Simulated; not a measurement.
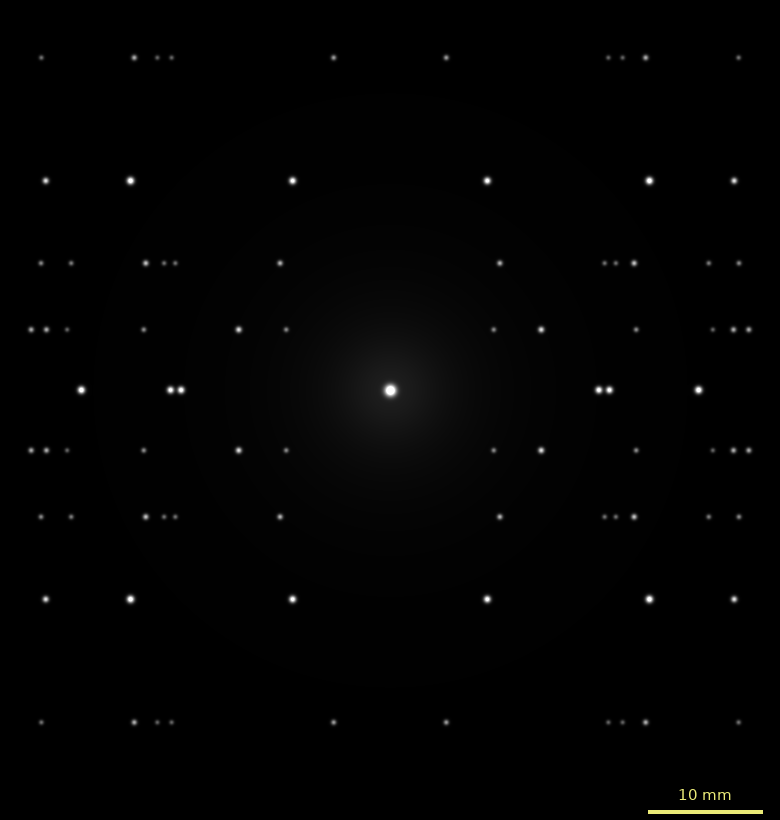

Simulated X-ray rotation photograph: Cu Kα radiation (λ = 1.5418 Å), cylindrical film of radius 30.0 mm unrolled, rotation axis vertical and normal to the beam, kinematic intensities without Lorentz or polarisation factors, the film spanning ±63° about the beam; spots down to d = 1.37 Å.

Q: Measure the layer lines and find the identity period along the axis.

A: The first layer line lies 5.3 mm from the equator, so tan ν = 0.178, sin ν = 0.175 and the period is λ/sin ν = 8.81 Å. Further lines follow at 11.2, 18.5, 29.4 mm.

The crystal is Sc, space group P6_3/mmc (No. 194), a = 5.088 Å, c = 4.847 Å (hexagonal axes). Structure: the end point of a relaxation with DFT r2SCAN, scalar-relativistic, plane waves, PAW; the starting structure was generated, so it need not be a known form of this composition.

Q: About which axis was it rotated?

A: About [210] (or an equivalent direction), whose length in the conventional cell is 8.812 Å.

Run time: the r2SCAN cell relaxation behind this (4 atoms in its input) took 96 s (wall time) on one thread (processor not recorded). The program was a development build.
